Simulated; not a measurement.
## Two runs on C

System: C (Fm-3m, 1 atom in the cell).
Method of run A: DFT, PBE, all-electron LAPW, scalar-relativistic, no spin polarisation.

Its volume is 0.70 times that of the source entry. Text and figures count atoms from 1; the logs count them from 0 in places.

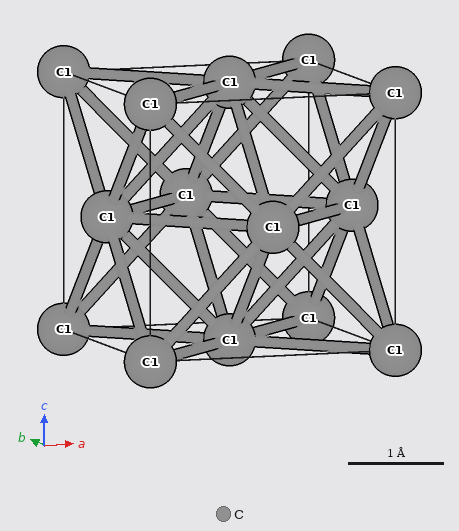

Fig. 1: The structure (ball-and-stick view of the cell 4 times as large as that of the calculation, set on its symmetry axes, seen slightly off an axis; atoms are numbered from 1 in the order of the input).

## The input, run A
```yaml
crystal:
  lattice:
    - [0.0, 1.3679184549, 1.3679184549]
    - [1.3679184549, 0.0, 1.3679184549]
    - [1.3679184549, 1.3679184549, 0.0]
  atoms:
    - { symbol: C, position: [0.0, 0.0, 0.0] }
kpoints:
  mp_grid: { grid: [22, 22, 22] }
scf:
  occupations: { method: fermi_dirac, width: 0.1 }
hamiltonian:
  xc: pbe
  pseudopotentials: { kind: all_electron, lapw: { basis_error: 0.001 } }
output:
  forces: true
  stress: true
  eigenvalues: true
  populations: true
```

Launched with:
```bash
dft run input.yaml --threads 1 --pin off --max-ram 2048MiB --backend cpu --events-out ev --progress --plain --runs-dir out
```

Hardware: 1 thread of Intel Xeon (Sapphire Rapids), 64 GiB of memory available, shared host.

## Output, shortened to warnings, some set-up lines, iterations and results (run A)
```
Basis set: ecut = 313.2584402215 eV, 59 PW (Γ), exchange–correlation at level 2
Symmetry: 48 space group operations
k-points: 328 of 10648
Initial density: superposition of atomic densities (chi_scale 0.1, normalization cell)
[...]
SCF iter   1: F=—  HF=-1031.763572 eV  |F-HF|=—  |Δ(HF+E_count)|=         —  Δρ=1.82e-2  dr2=7.95e-3  ethr=1.32e-4  ⟨swp⟩=3.3  Hψ=19673  notcnv=0
SCF iter   2: F=—  HF=-1031.763662 eV  |F-HF|=—  |Δ(HF+E_count)|=   9.04e-5  Δρ=9.04e-3  dr2=1.96e-3  ethr=1.32e-4  ⟨swp⟩=2.0  Hψ=6260  notcnv=0
SCF iter   3: F=—  HF=-1031.763915 eV  |F-HF|=—  |Δ(HF+E_count)|=   2.53e-4  Δρ=1.91e-4  dr2=7.33e-7  ethr=1.25e-8  ⟨swp⟩=2.9  Hψ=11476  notcnv=0
SCF iter   4: F=-1031.763916 eV  HF=-1031.763916 eV  |F-HF|=4.39e-9  |Δ(HF+E_count)|=   9.19e-7  Δρ=1.38e-5  dr2=1.90e-9  ethr=1.22e-8  ⟨swp⟩=2.0  Hψ=6260  notcnv=0
SCF 1 converged in 4 iterations: F = -1031.763916 eV  dr2 = 1.90e-9
SCF converged after 4 iterations
Free energy (F): -1031.763916 eV
Harris-Foulkes:  -1031.763916 eV  (|F-HF|=4.39e-9)
Internal energy: -1031.753847 eV  (E = F + TS)
E sigma→0 (E₀):  -1031.758881 eV
Entropy (-TS):   -0.010069 eV (-10.069 meV/atom)
Fermi energy:    17.637110 eV
--- Per-component energies (eV) ---
  E_band       = -469.834677
  E_kinetic    = 1037.707198
  E_xc         = -146.472969
  E_electrostatic = -1922.988076  (all electrons and nuclei)
  E_smearing   = -0.010069  (= −TS)
  E_closure    = 0.000000  (closes the sum)
  E_atoms      = -1027.632824  (free atoms, spherical and without spin; not in F)
  Σ components = -1031.763916   (vs F -1031.763916, Δ=0.00e0)
  Basis errors (estimates in eV, not in F): energy 1.8e-4 per atom: plane waves 1.8e-4 (9.6e-5 summed), levels above the bands 1.2e-139, relativity 3.3e-9, radial functions 2.2e-6, core shells 0.0e0; eigenvalues (radial functions only) 1.9e-3; not estimated: angular momenta, meshes, grids; target …
--- Forces (eV/Å), atoms counted from 1 ---
  atom   1  C     -0.00000000    -0.00000000     0.00000000
  max |Σ_I F_I| component: 2.59e-31 eV/Å
--- Stress (GPa, compression-positive) ---
      102.619717       0.000000      -0.000000
        0.000000     102.619717       0.000000
       -0.000000       0.000000     102.619717
  P = ⅓ Tr σ = 102.6197 GPa (1026.197 kbar)
--- Löwdin populations: 1 site ---
  site symbol       q [e]
     0      C      5.9627
  spilling = 0.006211 (of n_electrons = 6.000000)
```

For run B the input was changed thus:
```diff
-  pseudopotentials: { kind: all_electron, lapw: { basis_error: 0.001 } }
+  pseudopotentials: { kind: paw }
+  write_density: true
+  write_potential: true
+  elf: true
+  volumetric_format: npy
```

Predict how the results change.

The total energies belong to different models, so their difference says nothing on which is more stable or more accurate. The pressure goes from 102.62 to 102.90 GPa. The SCF takes 6 iterations against 4. The plane waves at Γ go from 59 to 113. The two runs start from different initial densities, which also moves the count.

## Output, shortened to warnings, some set-up lines, iterations and results (run B)
```
Basis set: ecut = 420 eV, 113 PW (Γ), exchange–correlation on 30×30×30 points (8 copies of the dense FFT grid, shifted against one another)
Symmetry: 48 space group operations
k-points: 328 of 10648
Initial density: superposition of atomic densities (neutral atoms: chi_scale 0, normalization atom), corrected by the library's trained network
[...]
SCF iter   1: F=—  HF=-245.840172 eV  |F-HF|=—  |Δ(HF+E_count)|=         —  Δρ=7.53e-3  dr2=1.34e-3  ethr=1.77e-3  ⟨swp⟩=4.7  Hψ=15138  notcnv=0
SCF iter   2: F=—  HF=-245.840122 eV  |F-HF|=—  |Δ(HF+E_count)|=   4.98e-5  Δρ=3.23e-3  dr2=2.33e-4  ethr=3.36e-5  ⟨swp⟩=1.0  Hψ=4593  notcnv=0
SCF iter   3: F=—  HF=-245.840185 eV  |F-HF|=—  |Δ(HF+E_count)|=   6.27e-5  Δρ=2.17e-4  dr2=6.59e-7  ethr=5.84e-6  ⟨swp⟩=2.0  Hψ=2549  notcnv=0
SCF iter   4: F=—  HF=-245.840185 eV  |F-HF|=—  |Δ(HF+E_count)|=   8.04e-7  Δρ=2.99e-5  dr2=2.44e-8  ethr=1.65e-8  ⟨swp⟩=2.0  Hψ=2539  notcnv=0
SCF iter   5: F=-245.840185 eV  HF=-245.840185 eV  |F-HF|=7.90e-11  |Δ(HF+E_count)|=   1.88e-9  Δρ=3.88e-6  dr2=3.89e-10  ethr=6.11e-10  ⟨swp⟩=2.0  Hψ=2499  notcnv=0
SCF iter   6: F=-245.840185 eV  HF=-245.840185 eV  |F-HF|=2.84e-14  |Δ(HF+E_count)|=  9.27e-11  Δρ=9.43e-8  dr2=1.87e-13  ethr=9.72e-12  ⟨swp⟩=3.1  Hψ=7073  notcnv=0
SCF 1 converged in 6 iterations: F = -245.840185 eV  dr2 = 1.87e-13
SCF converged after 6 iterations
Free energy (F): -245.840185 eV
Harris-Foulkes:  -245.840185 eV  (|F-HF|=2.84e-14)
Internal energy: -245.830102 eV  (E = F + TS)
E sigma→0 (E₀):  -245.835144 eV
Entropy (-TS):   -0.010083 eV (-10.083 meV/atom)
Fermi energy:    17.279779 eV
--- Per-component energies (eV) ---
  E_band       = 31.463230
  E_kinetic    = 87.297167
  E_local      = -25.444223  (includes V_loc(G=0)·N_el)
  E_nonlocal   = 28.917404
  E_hartree    = 3.102337
  E_xc         = -48.921373
  E_vxc        = -60.771406  (∫ρ·V_xc dr)
  E_paw        = -97.727839  (= ΣΔE_a)
  E_vpaw       = -4.740391  (= ΣTr[D̂ρ^β])
  E_aug_tail   = 0.000003  (compensation charges beyond the density's cutoff)
  E_ewald      = -193.053579
  E_smearing   = -0.010083  (= −TS)
  E_closure    = 0.000000  (closes the sum)
  Σ components = -245.840185   (vs F -245.840185, Δ=0.00e0)
--- Forces (eV/Å), atoms counted from 1 ---
  atom   1  C     -0.00000000    -0.00000000     0.00000000
  max |Σ_I F_I| component: 2.31e-33 eV/Å
--- Stress (GPa, compression-positive) ---
      102.896329      -0.000000       0.000000
        0.000000     102.896329      -0.000000
        0.000000       0.000000     102.896329
  P = ⅓ Tr σ = 102.8963 GPa (1028.963 kbar)
--- Löwdin populations: 1 site ---
  site symbol       q [e]
     0      C      3.9636
  spilling = 0.009106 (of n_electrons = 4.000000)
```

## The two runs side by side

```csv
quantity,run A,run B
outcome,converged,converged
free energy per atom (eV),−1031.7639,−245.8402
"energy per atom, smearing taken to zero (eV)",−1031.7589,−245.8351
pressure (GPa),102.62,102.90
largest force (eV/Å),0.000,0.000
SCF iterations,4,6
irreducible k-points,328,328
plane waves at Γ,59,113
wall time (shared host),5.9 s,1.4 s
```

For both runs: The cell is under a pressure of 103 GPa at this level, so it is not at its volume of zero pressure.
